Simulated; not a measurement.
**ZnSe2: density, localisation and related maps**

```yaml
crystal:
  lattice:
    - [4.15569, 0.00000, 0.00000]
    - [0.00000, 4.15569, 0.00000]
    - [0.00000, 0.00000, 3.80919]
  atoms:
    - { symbol: Zn, position: [0.00000, 0.00000, 0.00000] }
    - { symbol: Se, position: [0.00000, 0.50000, 0.50000] }
    - { symbol: Se, position: [0.50000, 0.00000, 0.50000] }
```

Space group P4/mmm; a structure generated by program, which may or may not match a known phase.

Computed with DFT PBE, scalar-relativistic, plane waves, PAW.

The density is the valence pseudo-density of a PAW calculation; it isn't the true density close to the nuclei.

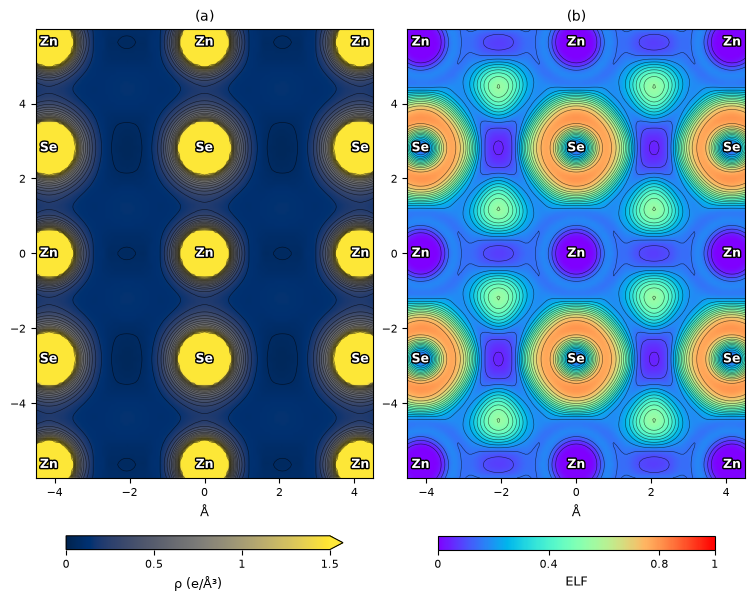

Figure 1. (a) valence pseudo-density; (b) ELF on the (101̄) plane of the conventional cell.

Interpret the plot.

Answer.
- The plane passes through Zn and Se nuclei.
- Zn–Se (2.82 Å): the density is about 0.24 e/Å³ at the midpoint; the ELF is about 0.40 at the midpoint and 0.15 at its lowest between the atoms.
- Between the atoms the lowest density in this plane is 0.05 e/Å³.

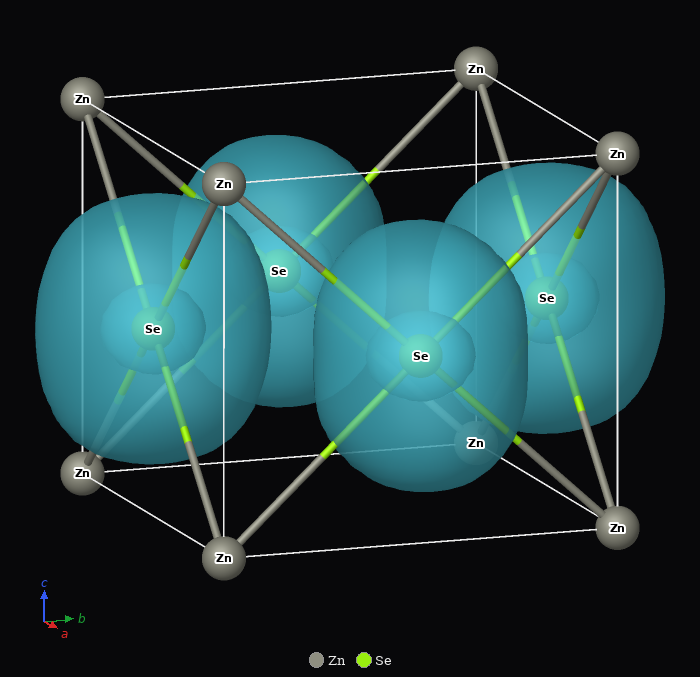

Figure 2. Isosurface of the ELF at 0.6 (cyan), seen slightly off an axis. Only the valence region is drawn (cores and ρ < 0.01 e/Å³ removed). Sticks mark near contacts.

Identify the bonds, lone pairs and shells in this picture.

Answer. The ELF exceeds this value in two regions wrapped around Se (the valence shell of each), counted in one cell of 3 atoms. Any copies at cell faces, edges or corners count once.

Metal or insulator at this level of theory?

Answer. It has no gap at the Fermi level in this calculation.

Timing: the PBE cell relaxation behind this (3 atoms in its input) took 48 s (wall time) on one thread of Intel Xeon 6975P-C (Granite Rapids), with a peak memory of 0.58 GiB. Command: `dft run input.yaml --threads 1 --pin off --max-ram 2560MiB --backend cpu --events-out ev --progress --plain --runs-dir out`. The host was shared, so the time is rough. The program was a development build.
